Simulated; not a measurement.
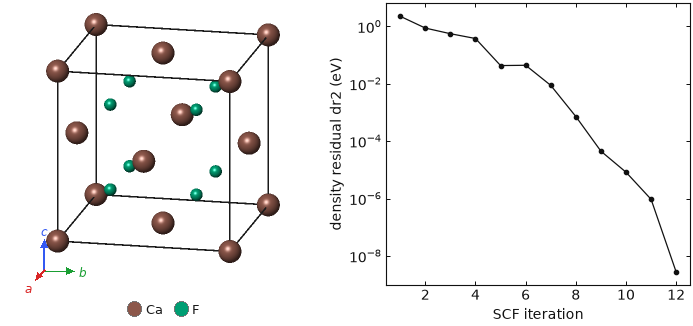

Beside the plot: the structure in its conventional cell.

The plot shows the SCF iterations of a calculation: density residual dr2. The starting density is a sum of atomic densities corrected by a trained network.

CaF2 (3 atoms in the cell), run with an electronic-structure code.

```
crystal:
  lattice:
    - [0.0, 5.20718245, 5.20718245]
    - [5.20718245, 0.0, 5.20718245]
    - [5.20718245, 5.20718245, 0.0]
  atoms:
    - { symbol: Ca, position: [0.0, 0.0, 0.0] }
    - { symbol: F, position: [0.75, 0.75, 0.75] }
    - { symbol: F, position: [0.25, 0.25, 0.25] }
basis:
  ecutwfc: 420
kpoints:
  mp_grid: { grid: [8, 8, 8] }
hamiltonian:
  xc: pbe
scf:
  occupations: { method: fixed }
  max_iter: 60
output:
  forces: true
  eigenvalues: true
  stress: true
```

Command:
```bash
dft run input.yaml --threads 1 --pin off --max-ram 2560MiB --backend cpu --events-out ev --progress --plain --runs-dir out
```

### Was self-consistency reached?

Converged, in 12 iterations. The residual falls almost steadily, with no more than small rises or pauses.

### Read the residual at the first and at the last step drawn.

It starts near 2 and ends near 3 × 10⁻⁹ eV.

### Is anything amiss with this input?

The input holds a fault (a lattice typed in bohr). The SCF closed all the same, which doesn't make the results meaningful for the real system.

Cost: the run behind this (3 atoms in its input) took 19 s of wall time on one thread of Intel Xeon at 2.5 GHz (Skylake/Cascade Lake), with a peak memory of 0.49 GiB. The host was shared, so the time is rough. The program was a development build.
